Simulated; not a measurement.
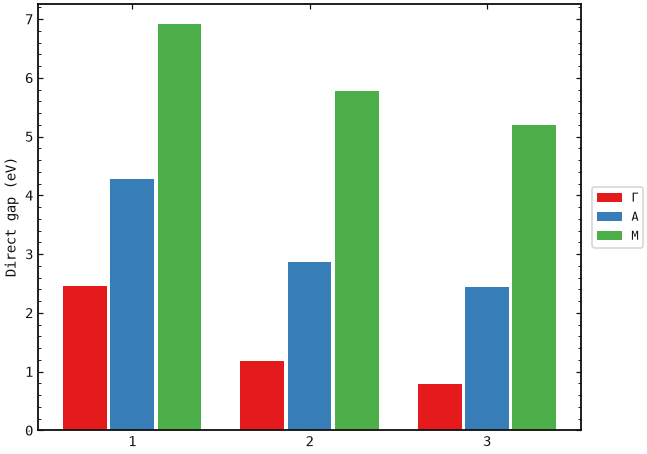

Direct gap at each named k point, by several methods on one cell of AgF (wurtzite type before relaxing), space group P6_3mc (No. 186), 4 atoms in the cell, relaxed with r2SCAN; a = 3.086 Å, c = 7.444 Å (hexagonal axes). All runs are without spin-orbit coupling and carry no moments. The cell is at 4 GPa in PBE. The smallest gap is indirect or lies off these points.

### Which column is which method? They are PBE, HSE06 and r2SCAN.

1 is HSE06; 2 is r2SCAN; 3 is PBE.

| method | program | Γ (eV) | A (eV) | M (eV) |
| --- | --- | --- | --- | --- |
| PBE | unnamed code | 0.78 | 2.44 | 5.20 |
| r2SCAN | unnamed code | 1.18 | 2.87 | 5.77 |
| HSE06 | unnamed code | 2.46 | 4.28 | 6.91 |

### Does HSE06 open these direct gaps by one amount over PBE?

The shifts are +1.68 eV at Γ, +1.84 eV at A and +1.71 eV at M, and at points that aren't plotted +1.70 eV (L), +1.77 eV (K) and +1.80 eV (H): over the named points that both runs hold, a spread of 0.16 eV on a mean of 1.75 eV, so one shift describes them well.

Settings. PBE: built-in PAW set, 12×12×4 k mesh, 420 eV cutoff, Fermi-Dirac smearing of 0.02 eV. r2SCAN: built-in PAW set, 12×12×4 k mesh, 500 eV cutoff, fixed occupations. HSE06: built-in PAW set, 6×6×2 k mesh, 420 eV cutoff, fixed occupations.

The usual form of AgF is rocksalt. LDA, GGA and most meta-GGA functionals understate gaps. r2SCAN and HSE06: the PAW data sets were made with another functional. HSE06: the k mesh is coarse, so the values aren't converged, least of all with exact exchange. Over all k points computed the smallest gap is 0.37 eV in PBE, 0.73 eV in r2SCAN and 1.87 eV in HSE06, from the valence top at a point off the named ones to the conduction bottom at Γ.

Wall times with 4 atoms in the input: PBE single point, 4.2 s; r2SCAN single point, 8.1 s; HSE06 single point, 41 s. They ran on 2 threads (processor not recorded). Launch command: `dft run input.yaml --threads 2 --pin off --max-ram 2211MiB --backend cpu --events-out ev --progress --plain --runs-dir out`. Each time covers all that its run computed. The program was a development build.
